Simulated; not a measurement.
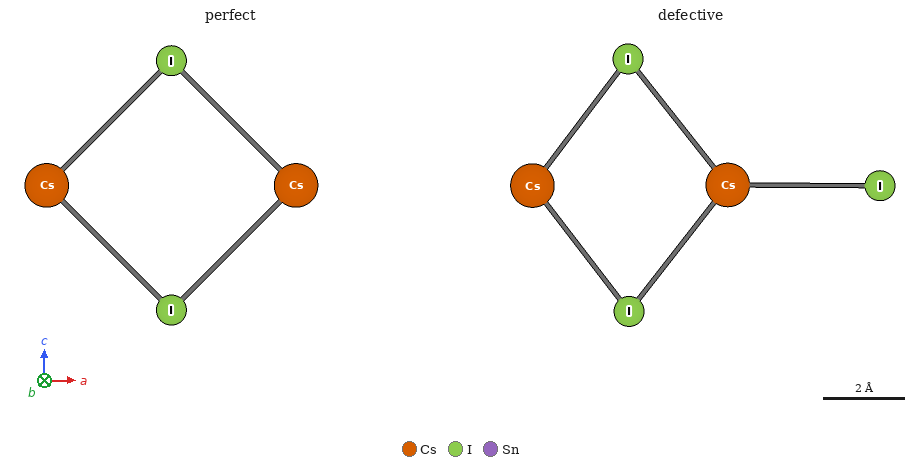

Left: perfect CsSnI3. Right: the same region with a pair of point defects, after relaxing the atoms in a supercell of 40 sites. A ball-and-stick model of the atoms within 5.4 Å of one point, in a slice 5.0 Å thick across the line of sight, seen along the b axis.

Theory: DFT, PBEsol, PAW, plane waves. Settings: plane-wave cutoff 420 eV; k-point mesh 1 × 1 × 1; mesh shifted by (0.25, 0.25, 0.25); no spin polarisation. Fermi-Dirac smearing of 0.01 eV. A uniform background neutralises the charged cell. The axes drawn are those of the host's conventional cell.

What kind of defect was made?

Answer. A caesium atom is replaced by iodine and an extra caesium atom is put between the host's atoms (an interstitial), the two sites 3.1 Å apart.

The charge state of the cell is +1.

What does the relaxation do around it?

Answer. The I atom ends with 2 I at 2.90 to 2.94 Å. The Cs atom starts at a place that has, in the undisturbed host, about 2 Cs at 3.07 to 3.09 Å, 4 I at 3.08 Å around it and ends with 5 I at 3.77 to 3.97 Å. Of the host's atoms, an iodine atom moves furthest from its site, by 0.94 Å. The I atom itself moves about 3.07 Å from where it was put, the exact value depending on how a shift of the host is counted. The Cs atom itself moves about 2.35 Å from where it was put, the exact value depending on how a shift of the host is counted.

Limits of the set-up: the cell is charged, on a uniform background, and energies carry no finite-size correction.

Cost: the PBEsol relaxation behind this (41 atoms in its input) took 46 s of wall time on one NVIDIA GB300 GPU, with 8 threads of Arm Neoverse V2. Command: `dft run in.yaml --threads 8 --pin off --max-ram 118750MiB --runs-dir r --events-out ev --progress --plain --backend cuda --devices 0,`. The machine was shared with other jobs. The program was a development build.
